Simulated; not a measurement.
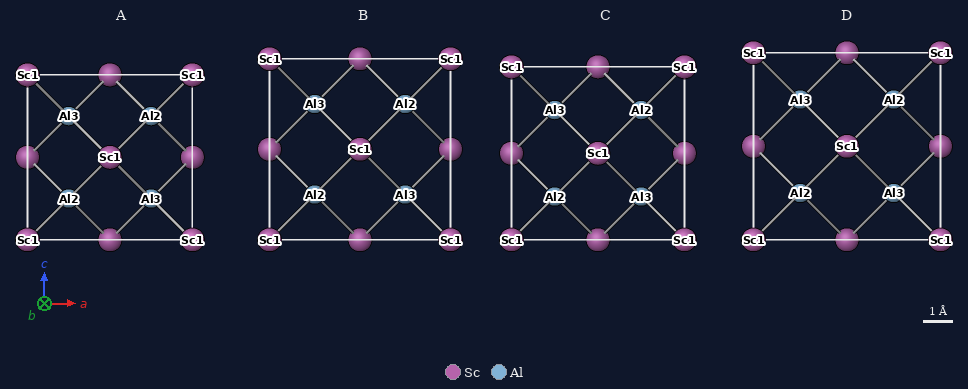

4 geometries from one relaxation of solid ScAl$_{2}$ (a generated structure, set up in Fm-3m) (coarse preliminary run), in shuffled order. Style: ball-and-stick. Shown: the conventional cell (4 times the calculation's cell), along the b axis. Lengths and directions refer to the drawn axes.

The calculation used an electronic-structure code, DFT PBE, scalar-relativistic, plane waves, PAW. (plane-wave cutoff 420 eV; k-point mesh 6 × 6 × 6; occupations gaussian; smearing width 0.1 eV; no spin polarisation; cell and atoms relaxed; force threshold 0.04 eV/Å; at most 70 steps)

Q: Put them in the order of the run, from the start to the converged end.

A: A, C, B, D. They are steps 0, 1, 2, 7, at +658 meV per atom, +237 meV per atom, +43.7 meV per atom relative to the last. No atom moves by more than 0.005 Å relative to the cell. Cell: a = b = c 5.727 → 6.494 Å (+13.4 %). Volume +45.8 %. Among the contacts that change: Sc1–Al2 2.480 → 2.812 Å. The space group stays Fm-3m (No. 225). After 5 accepted moves (7 points after the start) the energy has fallen by 658 meV per atom. All forces vanish by symmetry, so only the cell relaxes. The pressure goes from 39.23 to 0.04 GPa. At 2 points the geometry stayed and the basis and grid were re-selected for the new cell (energy shift of 10.0 meV per atom at most each time). The run took 4.2 s on 1 thread of Intel(R) Xeon(R) 6975P-C (Granite Rapids), on a shared host, peak memory 0.38 GiB.
